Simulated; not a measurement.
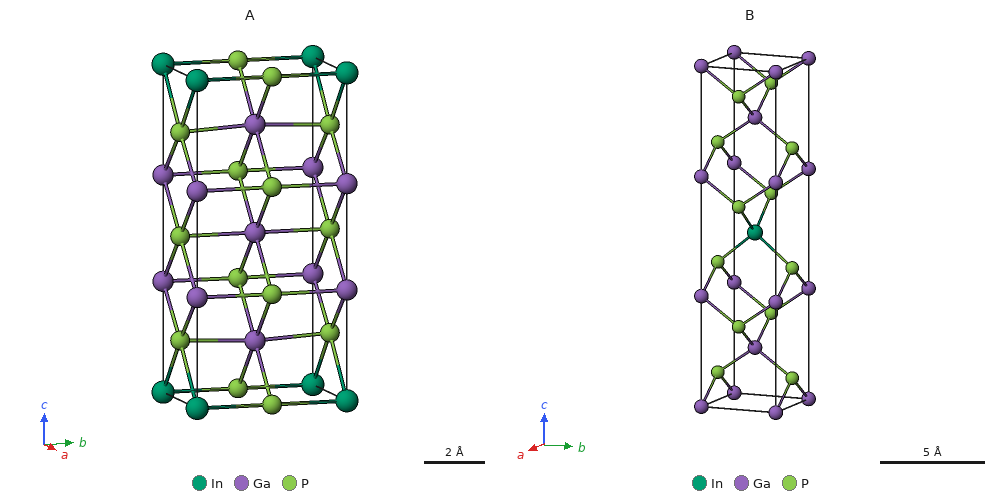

Two structures of InGa5P6, each relaxed to rest (conventional cells in solid outline, small ones repeated, not to one scale). Method: DFT PBE, scalar-relativistic, plane waves, PAW, without spin polarisation.

Question: What structure does each panel show?

Answer: A: 12 atoms a cell on a primitive orthorhombic lattice, Pmmm. B: 12 atoms a cell on a primitive tetragonal lattice, P-4m2.

Question: Which structure is more stable?

Answer: B is lower, by 384 meV/atom at this level of theory (energies at zero smearing). Volumes: A 17.9, B 21.7 Å³/atom.

One or both may be structure types tried for this composition rather than known phases.

Of two timed runs behind this (PBE cell relaxation), the shorter took 6.1 min of wall time and the longer 17 min, on one thread of Intel Xeon at 2.5 GHz (Skylake/Cascade Lake). Shared hosts; development build.
